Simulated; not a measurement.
# Run report: Ga$_{2}$O$_{3}$, geometry relaxation

Ga$_{2}$O$_{3}$ (5 atoms in the cell), computed with DFT PBE, scalar-relativistic, plane waves, PAW, no spin polarisation.

The structure was made by a generator, so it may or may not be a known phase. Figures and captions count atoms from 1; the log counts them from 0 in places.

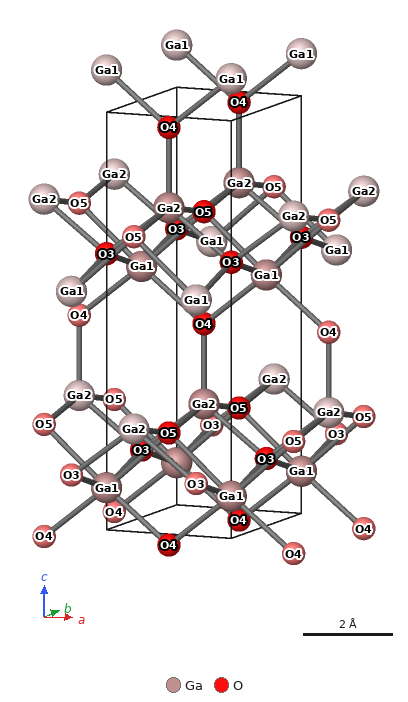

The input geometry (ball-and-stick view of the cell 2 times as large as that of the calculation, set on its symmetry axes, seen slightly off an axis; neighbours outside the cell are drawn fainter; atoms are numbered from 1 in the order of the input).

**The input**
```yaml
crystal:
  lattice:
    - [3.0934339497, 0.0, 0.0]
    - [0.0, 1.9849328697, 4.8018404439]
    - [0.0, -1.9849328697, 4.8018404439]
  atoms:
    - { symbol: Ga, position: [0.0, 0.1009570141, 0.1009570141] }
    - { symbol: Ga, position: [0.5, 0.7817642535, 0.7817642535] }
    - { symbol: O, position: [0.0, 0.6612756044, 0.6612756044] }
    - { symbol: O, position: [0.5, 0.9738756627, 0.9738756627] }
    - { symbol: O, position: [0.5, 0.2422185212, 0.2422185212] }
basis:
  ecutwfc: 420
kpoints:
  mp_grid: { grid: [10, 8, 8] }
hamiltonian:
  xc: pbe
scf:
  occupations: { method: gaussian, width: 0.02 }
output:
  forces: true
  stress: true
  eigenvalues: true
  write_density: true
  write_potential: true
  elf: true
  volumetric_format: npy
relax:
  adjacent_minimum: "off"
  f_tol: 0.01
  max_steps: 80
  cell: { stress_tol: 0.05 }
```

Machine: 1 thread of Intel Xeon (Granite Rapids), 128 GiB of memory available, shared host.

Run as:
```bash
dft run input.yaml --threads 1 --pin off --max-ram 2560MiB --backend cpu --events-out ev --progress --plain --runs-dir out
```

**Log**
```
Engine: dft, x86_64-unknown-linux-gnu
Pseudopotentials: kind: paw
Pseudopotential: Ga, paw, valence charge 13, recommended cutoff 420 eV (normal), Ga.paw
Pseudopotential: O, paw, valence charge 6, recommended cutoff 420 eV (normal), O.paw
Functional definition: PBE
  parameter kappa = 0.804
  parameter beta = 0.06672455060314922
  exchange = pbe_x(kappa = kappa, mu = beta*pi^2/3)
  correlation = pbe_c(beta = beta)
Crystal: 5 atoms, lattice volume = 58.969 Å³
Basis set: ecut = 420 eV, 1157 PW (Γ), exchange–correlation on 48×72×72 points (8 copies of the dense FFT grid, shifted against one another)
Bands: 27, of which v1, the nominal top of the filled ones, is band 22 counted from 1 (21 counted from 0)
Symmetry: 4 space group operations
Space group: Amm2 (ITA 38), of the structure as read, at distance tolerance 3.9e-5 Å
k-points: 126 of 640 (time reversal used)
Non-local potential: Ga, projectors of the file, l = 0: 2, l = 1: 2, l = 2: 3, l = 3: 1
Non-local potential: O, projectors of the file, l = 0: 2, l = 1: 2, l = 2: 1
PAW form: soft (Blöchl's): semilocal exchange-correlation on the pseudo side does not see the compensation charge
PAW one-centre angular grid: Ga, 590 points (default); XC on 64 Gauss nodes
PAW one-centre angular grid: O, 110 points (default); XC on 64 Gauss nodes
Initial density: superposition of atomic densities (neutral atoms: chi_scale 0, normalization atom), corrected by the library's trained network
Initial wavefunctions: pseudopotential atomic-orbital guess
Functional: x = pbe(κ = 0.804, μ = 0.2195149727645171), c = pbe(β = 0.06672455060314922)
SCF iter   1: F=—  HF=-9269.742116 eV  |F-HF|=—  |Δ(HF+E_count)|=         —  Δρ=1.83e-3  dr2=1.27e-3  ethr=1.77e-3  ⟨swp⟩=6.2  Hψ=13748  notcnv=0
preconditioner: auto → none  [insulator: Δε(μ)=2.107 eV  Ē_g=17.279 eV  σ=0.020 eV  W_gap=1.00  n_scr=16 (ndim 8)  ℏωp=32.1 eV  f_vac=0.134  D(μ)=0.00/eV (n_scr^D=0)  ε∞_Penn≈4.4]
SCF iter   2: F=—  HF=-9269.742368 eV  |F-HF|=—  |Δ(HF+E_count)|=   2.52e-4  Δρ=1.55e-3  dr2=1.06e-3  ethr=2.88e-6  ⟨swp⟩=2.0  Hψ=7687  notcnv=0  defer=126
SCF iter   3: F=—  HF=-9269.742278 eV  |F-HF|=—  |Δ(HF+E_count)|=   9.03e-5  Δρ=6.12e-4  dr2=1.01e-4  ethr=2.40e-6  ⟨swp⟩=2.0  Hψ=4809  notcnv=0  defer=126
SCF iter   4: F=—  HF=-9269.742437 eV  |F-HF|=—  |Δ(HF+E_count)|=   1.59e-4  Δρ=1.91e-4  dr2=8.30e-6  ethr=2.28e-7  ⟨swp⟩=2.0  Hψ=4401  notcnv=0  defer=126
SCF iter   5: F=—  HF=-9269.742476 eV  |F-HF|=—  |Δ(HF+E_count)|=   3.91e-5  Δρ=5.20e-5  dr2=8.26e-7  ethr=1.89e-8  ⟨swp⟩=2.0  Hψ=6037  notcnv=0  defer=126
SCF iter   6: F=-9269.742478 eV  HF=-9269.742478 eV  |F-HF|=1.21e-7  |Δ(HF+E_count)|=   1.21e-6  Δρ=1.83e-5  dr2=9.39e-8  ethr=2.27e-10  ⟨swp⟩=10.4  Hψ=25731  notcnv=0
SCF 1 converged in 6 iterations: F = -9269.742478 eV  dr2 = 9.39e-8
  greatest PAW one-centre occupation: 0.998 electrons in one spin orbital (limit 2), on the Ga atom at site 0 (counted from 0), in its partial waves of l = 2
relax step   1: F+E_penalty+E_count = -9269.74247763 eV  Δ(F+E_penalty+E_count) = +0.000e0 eV  max|allowed force component| = 9.999e-3 eV/Å  Δτ_max = 0.0000 Å  P = +0.029 GPa  Ω = 58.969 Å³  (6 SCF iters, dr2 threshold 1.00e-7 eV, accepted)
Crystal: 5 atoms, lattice volume = 58.972 Å³
Initial density: handed on by an earlier stage of this run
Initial wavefunctions: those handed on with the density
iter 1 solved again at ethr=2.70e-9 eV; its pass at ethr=3.10e-3 eV (dr2=1.19e-6 eV) is discarded
SCF iter   1: F=—  HF=-9269.742450 eV  |F-HF|=—  |Δ(HF+E_count)|=         —  Δρ=7.32e-5  dr2=1.20e-6  ethr=2.70e-9  ⟨swp⟩=2.8  Hψ=15541  notcnv=0
preconditioner: auto → none  [insulator: Δε(μ)=2.101 eV  Ē_g=17.279 eV  σ=0.020 eV  W_gap=1.00  n_scr=16 (ndim 8)  ℏωp=32.1 eV  f_vac=0.136  D(μ)=0.00/eV (n_scr^D=0)  ε∞_Penn≈4.4]
SCF iter   2: F=—  HF=-9269.742468 eV  |F-HF|=—  |Δ(HF+E_count)|=   1.75e-5  Δρ=3.20e-5  dr2=2.14e-7  ethr=2.70e-9  ⟨swp⟩=2.4  Hψ=5523  notcnv=0
SCF iter   3: F=—  HF=-9269.742468 eV  |F-HF|=—  |Δ(HF+E_count)|=   2.53e-8  Δρ=1.54e-5  dr2=9.80e-8  ethr=4.85e-10  ⟨swp⟩=2.0  Hψ=5926  notcnv=0
SCF iter   4: F=—  HF=-9269.742468 eV  |F-HF|=—  |Δ(HF+E_count)|=   7.03e-9  Δρ=5.57e-6  dr2=1.36e-8  ethr=2.23e-10  ⟨swp⟩=2.0  Hψ=5601  notcnv=0
SCF iter   5: F=-9269.742468 eV  HF=-9269.742468 eV  |F-HF|=7.53e-10  |Δ(HF+E_count)|=  5.64e-11  Δρ=2.02e-6  dr2=1.31e-9  ethr=2.02e-11  ⟨swp⟩=7.8  Hψ=19089  notcnv=0
SCF 2 converged in 5 iterations: F = -9269.742468 eV  dr2 = 1.31e-9
relax step   2: F+E_penalty+E_count = -9269.74246803 eV  Δ(F+E_penalty+E_count) = +9.603e-6 eV  max|allowed force component| = 4.363e-3 eV/Å  Δτ_max = 0.0003 Å  P = +0.013 GPa  Ω = 58.972 Å³  energy of the carried Pulay correction = -1.425e-5 eV  (5 SCF iters, dr2 threshold 8.88e-9 eV, accepted)
Initial wavefunctions: pseudopotential atomic-orbital guess (no wavefunctions were taken with the density)
iter 1 solved again at ethr=4.20e-8 eV; its pass at ethr=3.10e-3 eV (dr2=1.85e-5 eV) is discarded
SCF iter   1: F=—  HF=-9269.742483 eV  |F-HF|=—  |Δ(HF+E_count)|=         —  Δρ=2.46e-6  dr2=1.38e-9  ethr=4.20e-8  ⟨swp⟩=3.8  Hψ=23970  notcnv=0
eigensolver tolerance schedule: the retry pair's looser diagonalisation over-reported the residual by 13352.33 of it (diagonalisation noise at 0.22 of the residual, at the tolerance the schedule requests for it); recorded, not acted on — ethr = c·dr2/N_el stays at c = 1.0e-1
SCF iter   2: F=—  HF=-9269.742500 eV  |F-HF|=—  |Δ(HF+E_count)|=   1.69e-5  Δρ=1.58e-6  dr2=8.56e-10  ethr=3.15e-12  ⟨swp⟩=3.0  Hψ=8807  notcnv=0
SCF iter   3: F=—  HF=-9269.742500 eV  |F-HF|=—  |Δ(HF+E_count)|=  2.33e-10  Δρ=9.22e-7  dr2=3.09e-10  ethr=1.95e-12  ⟨swp⟩=2.7  Hψ=6183  notcnv=0
SCF iter   4: F=-9269.742500 eV  HF=-9269.742500 eV  |F-HF|=1.82e-11  |Δ(HF+E_count)|=  1.78e-10  Δρ=3.30e-7  dr2=2.51e-11  ethr=1.00e-12  ⟨swp⟩=5.0  Hψ=18259  notcnv=0
SCF 3 converged in 4 iterations: F = -9269.742500 eV  dr2 = 2.51e-11
relax step   3: F+E_penalty+E_count = -9269.74250007 eV  Δ(F+E_penalty+E_count) = -3.204e-5 eV  max|allowed force component| = 4.428e-3 eV/Å  Δτ_max = 0.0000 Å  P = +0.014 GPa  Ω = 58.972 Å³  stress off target by 2.15e-2 GPa  SCF on the basis re-selected at this cell (its energy is not comparable with the rows above)  (4 SCF iters)
```

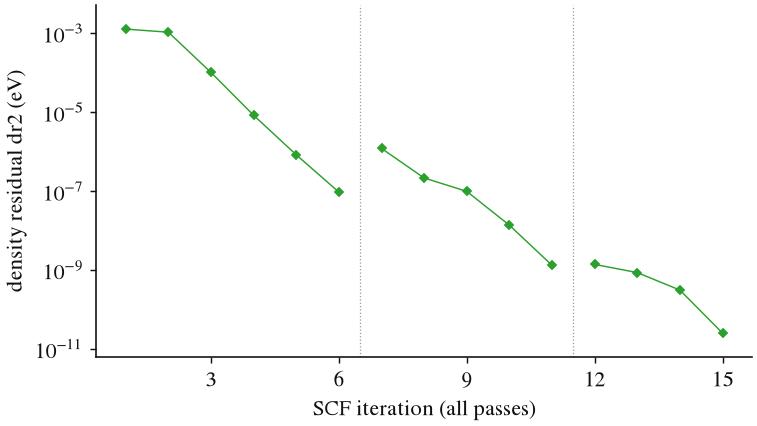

Convergence of the self-consistent field: density residual dr2 against the SCF iteration. The dotted lines part the SCF passes of the relaxation: geometry steps, rejected trials and re-solves on a re-selected basis. The passes take 6, 5 and 4 iterations.

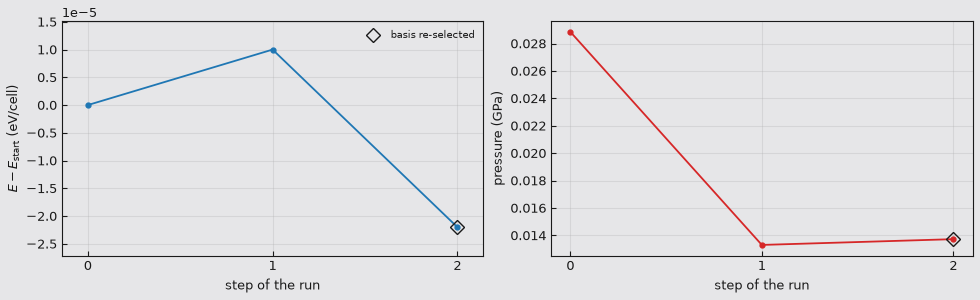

Progress of the relaxation, step by step (the first geometry is step 0 here and step 1 in the log). Over 1 geometry step the energy rises by next to nothing (0.0 meV per cell of the calculation). Largest force component: 0.01 eV/Å at the start, 0.0044 eV/Å at the end. Pressure: 0.03 GPa at the start and 0.01 GPa at the end. No atom moves by more than 0.005 Å. The cell stays as it was. The space group stays Amm2 (No. 38). A last SCF at the same geometry on a re-selected plane-wave basis shifts the energy by next to nothing (0.0 meV per cell of the calculation).

```
basis re-selected at this cell: Δ(F+E_penalty+E_count) = -3.204e-5 eV, ΔP = +0.000 GPa vs the last step (what re-selecting the basis moved, of the pressure what is left beyond the Pulay correction that the steps carried, after the strain that the cell walked since its last selection, with what the two solves' SCF thresholds leave and, on support functions, any second-order correction that the steps lacked; it is no measure of the basis error at this ecutwfc). This SCF's stress stands 2.15e-2 GPa from its target on what of the cell is left free (relax.cell.stress_tol is 5.00e-2 GPa) and its largest allowed force component is 4.43e-3 eV/Å (relax.f_tol is 1.00e-2 eV/Å): within both
SCF converged after 4 iterations
Free energy (F): -9269.742500 eV
Harris-Foulkes:  -9269.742500 eV  (|F-HF|=1.82e-11)
Internal energy: -9269.742500 eV  (E = F + TS)
E sigma→0 (E₀):  -9269.742500 eV
Fermi energy:    7.550443 eV
--- Per-component energies (eV) ---
  E_band       = -118.612103
  E_kinetic    = 757.552969
  E_local      = -5225.606702  (includes V_loc(G=0)·N_el)
  E_nonlocal   = 1010.418504
  E_hartree    = 2347.943142
  E_xc         = -355.357330
  E_vxc        = -393.938490  (∫ρ·V_xc dr)
  E_paw        = -4471.610677  (= ΣΔE_a)
  E_vpaw       = -962.931942  (= ΣTr[D̂ρ^β])
  E_aug_tail   = 0.007060  (compensation charges beyond the density's cutoff)
  E_ewald      = -3333.089467
  E_smearing   = -0.000000  (= −TS)
  E_closure    = -0.000000  (closes the sum)
  Σ components = -9269.742500   (vs F -9269.742500, Δ=0.00e0)
--- Forces (eV/Å), atoms counted from 1 ---
  atom   1  Ga    -0.00000000    -0.00000000     0.00442680
  atom   2  Ga    -0.00000000     0.00000000     0.00033565
  atom   3  O      0.00000000    -0.00000000    -0.00363911
  atom   4  O     -0.00000000     0.00000000     0.00150884
  atom   5  O      0.00000000    -0.00000000    -0.00264004
  max |Σ_I F_I| component: 7.87e-6 eV/Å
--- Stress (GPa, compression-positive) ---
        0.008220      -0.000000       0.000000
       -0.000000       0.011459      -0.000000
        0.000000      -0.000000       0.021494
  P = ⅓ Tr σ = 0.0137 GPa (0.137 kbar)
--- Band table (eV; the first three rows and the last of 126) ---
  k-point 0: bands = ["-12.2402", "-10.7112", "-10.0344", "-6.4588", "-6.4390", "-6.3151", "-6.2171", "-6.2038", "-6.1884", "-6.1046", "-6.0583", "-5.7870", "-5.2815", "0.3573", "1.4592", "3.3984", "4.4302", "4.5257", "5.4439", "5.8692", "6.1339", "6.2976", "8.6009", "12.6625", "15.2009", "16.4161", "17.3396"]
  k-point 1: bands = ["-12.1654", "-10.7303", "-10.0470", "-6.4574", "-6.4370", "-6.3163", "-6.2329", "-6.2172", "-6.1652", "-6.1044", "-6.0597", "-5.8244", "-5.3768", "0.1577", "1.9399", "3.4834", "3.7006", "5.0555", "5.4006", "5.6476", "6.0298", "6.2514", "9.1418", "12.8245", "15.0229", "16.3442", "16.8730"]
  k-point 2: bands = ["-11.9569", "-10.7974", "-10.0858", "-6.4489", "-6.4315", "-6.3209", "-6.2687", "-6.2206", "-6.1449", "-6.1005", "-6.0624", "-5.9196", "-5.6038", "0.0422", "2.5467", "3.2308", "3.7222", "4.7405", "5.2580", "5.5608", "6.1234", "6.1426", "10.1594", "13.1981", "14.6983", "15.9681", "17.0935"]
  k-point 125: bands = ["-11.2993", "-10.5957", "-10.4490", "-6.3562", "-6.3208", "-6.2566", "-6.2520", "-6.1058", "-6.0747", "-6.0179", "-5.9553", "-5.6464", "-5.4537", "1.1146", "1.4473", "2.6111", "3.2721", "3.3616", "3.5993", "4.8294", "4.8911", "6.0221", "12.7290", "13.1319", "14.0975", "17.5299", "17.6818"]
--- Relaxed structure (2 steps of the walk, 2 accepted, 1 SCFs on fresh bases) ---
  F+E_penalty+E_count = -9269.74250007 eV   max|allowed force component| = 4.428e-3 eV/Å   (the final SCF, on the basis selected at the relaxed cell)
  cell:  # Å, volume = 58.9721 Å³
    - [3.093267163001614, -7.047660177456903e-22, -7.653202537752623e-35]
    - [-4.522201724097027e-22, 1.9850480365295256, 4.802067010336576]
    - [4.522201724094652e-22, -1.9850480365295256, 4.802067010336576]
  atoms:
    - { symbol: Ga, position: [-2.0625250713781705e-35, 0.10098537484065258, 0.10098537484065258] }
    - { symbol: Ga, position: [0.5, 0.7817546520284656, 0.7817546520284656] }
    - { symbol: O, position: [-1.8204788888482804e-35, 0.661241118745084, 0.661241118745084] }
    - { symbol: O, position: [0.5, 0.9738802815847724, 0.9738802815847724] }
    - { symbol: O, position: [0.5, 0.24222962870102593, 0.24222962870102593] }
```

**Trajectory as extended XYZ (Å, eV, eV/Å), 3 frames, from step=1 to step=3**
```
5
Lattice="3.0934 0.0000 0.0000 0.0000 1.9849 4.8018 0.0000 -1.9849 4.8018" Properties=species:S:1:pos:R:3:forces:R:3 step=1 energy=-9269.74248 pressure_GPa=0.03
Ga    0.0000    0.0000    0.9696    0.0000   0.0000   0.0100
Ga    1.5467    0.0000    7.5078    0.0000   0.0000  -0.0039
O     0.0000    0.0000    6.3507    0.0000   0.0000  -0.0077
O     1.5467    0.0000    9.3528    0.0000   0.0000   0.0037
O     1.5467    0.0000    2.3262    0.0000   0.0000  -0.0022
5
Lattice="3.0933 0.0000 0.0000 0.0000 1.9850 4.8021 0.0000 -1.9850 4.8021" Properties=species:S:1:pos:R:3:forces:R:3 step=2 energy=-9269.74247 pressure_GPa=0.01
Ga    0.0000    0.0000    0.9699    0.0000   0.0000   0.0043
Ga    1.5466    0.0000    7.5081    0.0000   0.0000   0.0004
O     0.0000    0.0000    6.3506    0.0000   0.0000  -0.0036
O     1.5466    0.0000    9.3533    0.0000   0.0000   0.0015
O     1.5466    0.0000    2.3264    0.0000   0.0000  -0.0026
5
Lattice="3.0933 0.0000 0.0000 0.0000 1.9850 4.8021 0.0000 -1.9850 4.8021" Properties=species:S:1:pos:R:3:forces:R:3 step=3 energy=-9269.74250 pressure_GPa=0.01
Ga    0.0000    0.0000    0.9699    0.0000   0.0000   0.0044
Ga    1.5466    0.0000    7.5081    0.0000   0.0000   0.0003
O     0.0000    0.0000    6.3506    0.0000   0.0000  -0.0036
O     1.5466    0.0000    9.3533    0.0000   0.0000   0.0015
O     1.5466    0.0000    2.3264    0.0000   0.0000  -0.0026
```

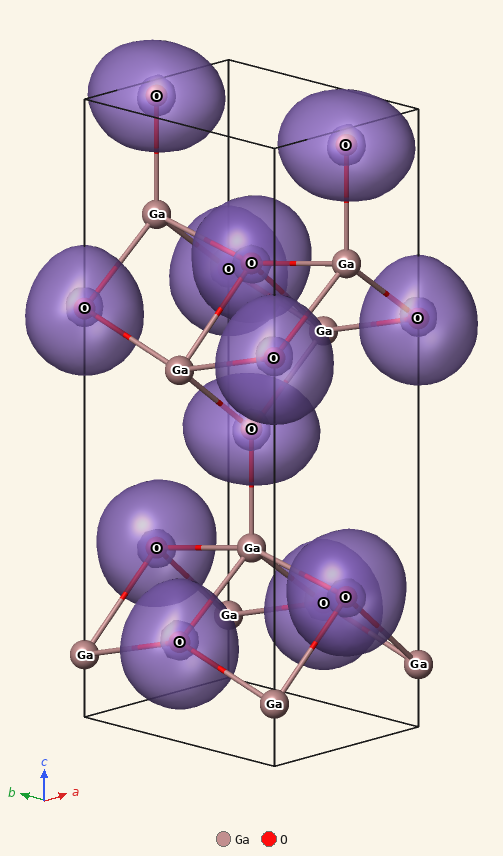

Isosurface of the electron localisation function at 0.6 (purple), seen at an oblique angle. Only the valence region is drawn (cores and ρ < 0.01 e/Å³ removed). Sticks mark near contacts. The outline is the cell set on symmetry axes. Along the contacts the grid gives the following. Ga–O (1.85 Å): the ELF is about 0.40 at the midpoint. Ga–O (1.93 Å): the ELF is about 0.35 at the midpoint. The plotted fields are those of the smooth pseudo-waves, so they aren't physical inside the PAW spheres.

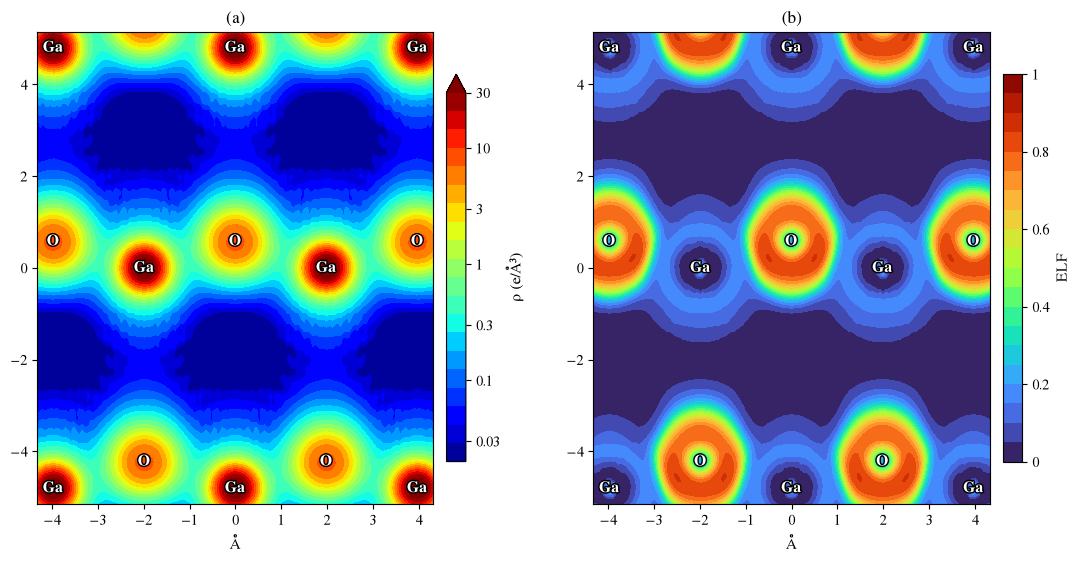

(a) valence electron density; (b) electron localisation function on the (100) plane of the conventional cell. The section cuts through Ga and O sites. Ga–O (2.07 Å): the density is about 0.5 e/Å³ at the midpoint; the ELF is about 0.25 at the midpoint. Away from the nuclei the density in this plane falls to 0.006 e/Å³ at its lowest.

**Results in brief**

- outcome: converged
- space group (tolerance 0.01 Å): Amm2 (38)
- electrons treated: 44
- free energy: −9269.7425 eV
- Fermi energy: 7.550 eV
- gap on the k-point mesh: 2.10 eV
- pressure: 0.01 GPa
- final volume: 58.97 Å³
- largest force (length of the vector) at the end: 0.004 eV/Å
- final cell: a = 3.093 Å, b = 5.196 Å, c = 5.196 Å, α = 44.92°, β = 90.00°, γ = 90.00°
- wall time: 35 s
- peak memory: 0.52 GiB
